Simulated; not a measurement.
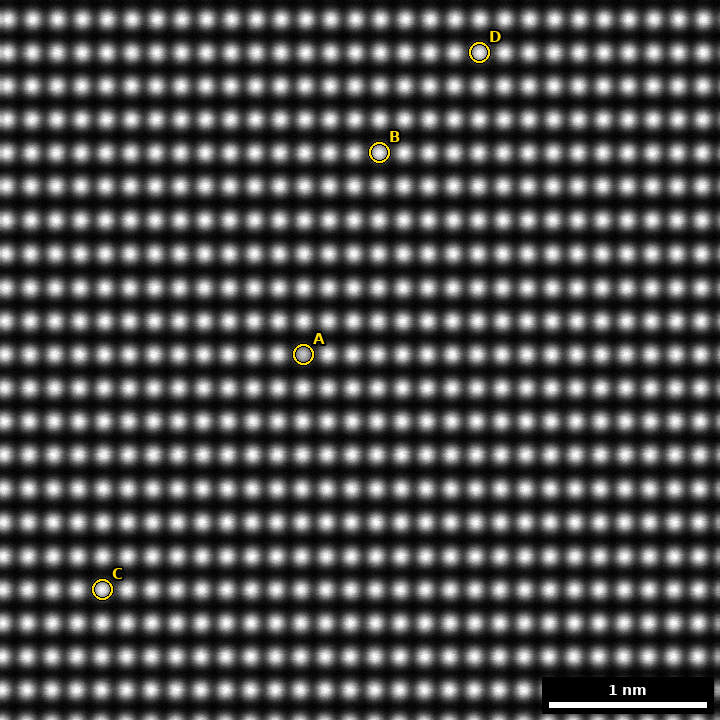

Z-contrast image of Nb (R-3m, No. 166) along [210]. The image is simulated as a sum over atoms of Z^1.6, blurred by a 0.87 Å probe (no channelling). The display is stretched by a gamma of 0.8; percentages refer to the linear signal. Shot noise and a slight drift were added.

The sample is 4 repeats (22.0 Å) thick. One point defect was put into the perfect crystal, without relaxing the atoms around it. Brightness is counted from the darkest point of the image. Host structure: coordinates from a relaxation with DFT PBE, scalar-relativistic, plane waves, PAW; the starting structure was generated, so it need not be a known form of this composition.

**Which ringed column holds the defect, and does it scatter more or less than its equals?**

A; it scatters less. The column holds 4 atoms (Nb) through the sample, and one Nb atom is missing, so its peak drops to about 75 % of that of its equals.

Timing: the PBE cell relaxation behind this (8 atoms in its input) took 1.9 min of wall time on 4 threads (processor not recorded). The program was a development build.
